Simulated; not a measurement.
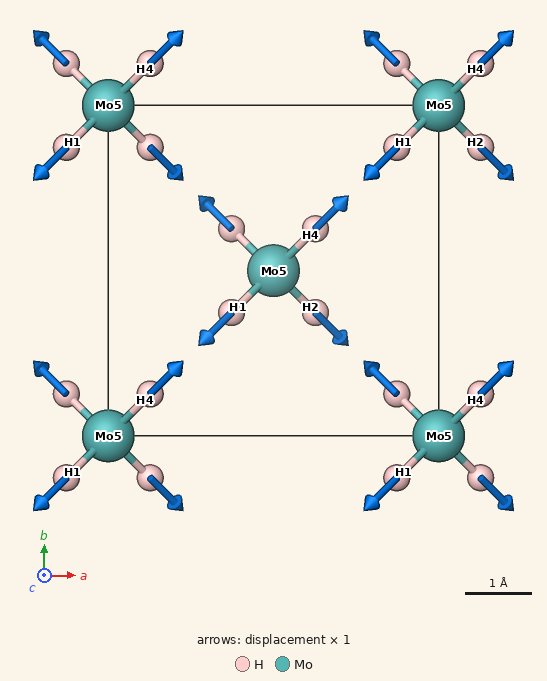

This is a relaxation of solid MoH4 (a generated structure, set up in I-43m) (coarse preliminary run). The starting structure is drawn; blue arrows show the displacements (the part carried along by the change of the cell is left out), at their true length.

The picture is a ball-and-stick view of the conventional cell (2 times the calculation's cell), seen along the c axis. Lengths and directions refer to the drawn axes.

All numbers below come from DFT PBE, scalar-relativistic, plane waves, PAW. (plane-wave cutoff 420 eV; k-point mesh 6 × 6 × 6; occupations gaussian; smearing width 0.1 eV; no spin polarisation; cell and atoms relaxed; force threshold 0.04 eV/Å; at most 70 steps)

Describe the change and its energy.

Answer. The largest moves relative to the cell, 0.89 Å, are those of H atoms. Mo stays in place. The drawn cell changes as follows: a = b = c 5.074 → 4.183 Å (−17.6 %); the volume changes by −44.0 %. Among the contacts that change: H–Mo 3.280 → 1.811 Å, H–Mo 1.115 → 1.811 Å. New near contacts form: H–Mo (3.28 → 1.81 Å). The space group (tolerance 0.01 Å) goes from I-43m (No. 217) to Im-3m (No. 229). After 11 accepted moves (13 points after the start) the energy has fallen by 23.207 eV per cell of the calculation. Largest force component: 16 eV/Å at the start, 0.00033 eV/Å at the end. The pressure goes from 95.32 to 0.01 GPa. At 2 points the geometry stayed and the basis and grid were re-selected for the new cell (energy shift of 10.0 meV per cell of the calculation at most each time). The run took 17 s on 1 thread of Arm Neoverse V2, on a shared host, peak memory 0.3 GiB.
